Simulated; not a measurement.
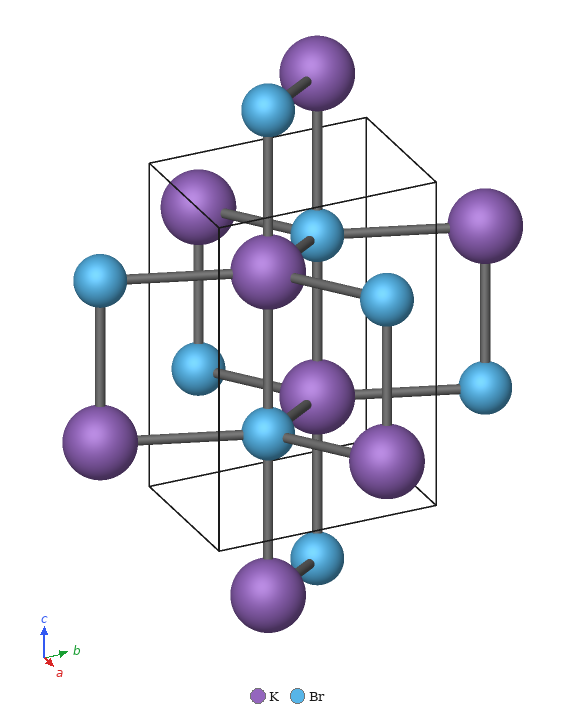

Ball-and-stick drawing of the structure, looking slightly off an axis. The conventional unit cell is drawn as a box. Atoms just outside the outline that bond to atoms inside are added.

KBr, space group P6_3/mmc (No. 194), a = 5.914 Å, b = 5.914 Å, c = 6.554 Å, α = 90.00°, β = 90.00°, γ = 120.00°. Starting structure: a structure type filled with these elements by a generator (whether the compound takes this form wasn't checked). The cell was then strained or its atoms displaced on purpose. It was run through an electronic-structure code as a DFT input.

This one geometry was computed with an electronic-structure code (DFT, plane waves, PAW) at three levels of theory: HSE06, PBE and r2SCAN. It was relaxed with r2SCAN and then strained.

### How does the band gap change with the level of theory?

PBE: a gap of 4.05 eV, direct; r2SCAN: a gap of 4.65 eV, direct; HSE06: a gap of 5.15 eV, direct.

### Collect the results in a table.

| level | cutoff (eV) | k-mesh of the run's cell | gap (eV) | pressure (GPa) |
| --- | --- | --- | --- | --- |
| HSE06 | 420 | 6×6×4 | 5.15 | -0.6 |
| PBE | 420 | 6×6×4 | 4.05 | -0.5 |
| r2SCAN | 500 | 6×6×4 | 4.65 | -0.8 |

Gaps are taken on the k-mesh or band path of each run.

Wall time of the runs with 4 atoms in the input: PBE single point, 3.7 s; r2SCAN single point, 7.7 s; HSE06 single point, 5.2 min. They ran on 4 threads (processor not recorded). The times give a sense of scale, and aren't a controlled comparison. The program was a development build.
